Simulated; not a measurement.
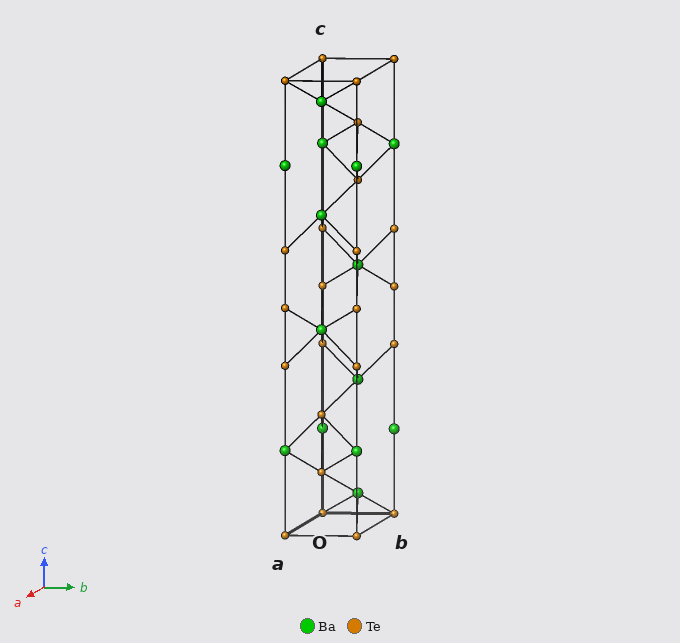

For BaTe, coordinates from a relaxation with the program, DFT PBE, scalar-relativistic, plane waves, PAW; the starting structure was generated, so it need not be a known form of this composition: one unit cell is drawn above. The drawing is computed from the coordinates (standard cell, symmetry found to 0.002 Å).

```yaml
crystal:
  lattice:
    - [4.91988, 0.00000, 0.00000]
    - [-2.45994, 4.26074, 0.00000]
    - [0.00000, 0.00000, 33.57763]
  atoms:
    - { symbol: Ba, position: [0.66667, 0.33333, 0.68853] }
    - { symbol: Te, position: [0.33333, 0.66667, 0.75015] }
    - { symbol: Ba, position: [0.00000, 0.00000, 0.81346] }
    - { symbol: Te, position: [0.33333, 0.66667, 0.87677] }
    - { symbol: Ba, position: [0.66667, 0.33333, 0.93840] }
    - { symbol: Te, position: [0.00000, 0.00000, 0.00000] }
    - { symbol: Ba, position: [0.33333, 0.66667, 0.06160] }
    - { symbol: Te, position: [0.66667, 0.33333, 0.12323] }
    - { symbol: Ba, position: [0.00000, 0.00000, 0.18654] }
    - { symbol: Te, position: [0.66667, 0.33333, 0.24985] }
    - { symbol: Ba, position: [0.33333, 0.66667, 0.31147] }
    - { symbol: Te, position: [0.00000, 0.00000, 0.37309] }
    - { symbol: Ba, position: [0.66667, 0.33333, 0.43650] }
    - { symbol: Te, position: [0.00000, 0.00000, 0.50000] }
    - { symbol: Ba, position: [0.33333, 0.66667, 0.56350] }
    - { symbol: Te, position: [0.00000, 0.00000, 0.62691] }
```

What is its point group?

-3m (D3d), order 12, trigonal system: one threefold axis, three twofold axes, three mirror planes, an inversion centre.

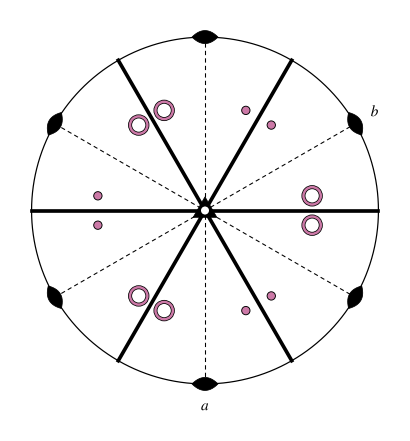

Stereographic projection: filled dots lie in the upper hemisphere, open rings in the lower; heavy lines are mirror planes (a heavy rim: a mirror in the plane of the page); lens, triangle, square and hexagon are 2-, 3-, 4- and 6-fold axes, a lens in an open square is −4, a triangle in an open hexagon −6; thin dashed diameters join the ends of axes that lie in the page; a small open circle marks inversion. The poles are one general form. The c axis points at the viewer.

What does this class allow?

Class -3m is centrosymmetric, so neither piezoelectric nor pyroelectric; it is not chiral. Its Laue class is -3m.

Run time: the PBE cell relaxation behind this (16 atoms in its input) took 6.7 min (wall time) on one thread of Intel Xeon Platinum 8488C (Sapphire Rapids), with a peak memory of 1.6 GiB. The command was `dft run input.yaml --threads 1 --pin off --max-ram 2560MiB --backend cpu --events-out ev --progress --plain --runs-dir out`. The host was shared, and the program was a development build.
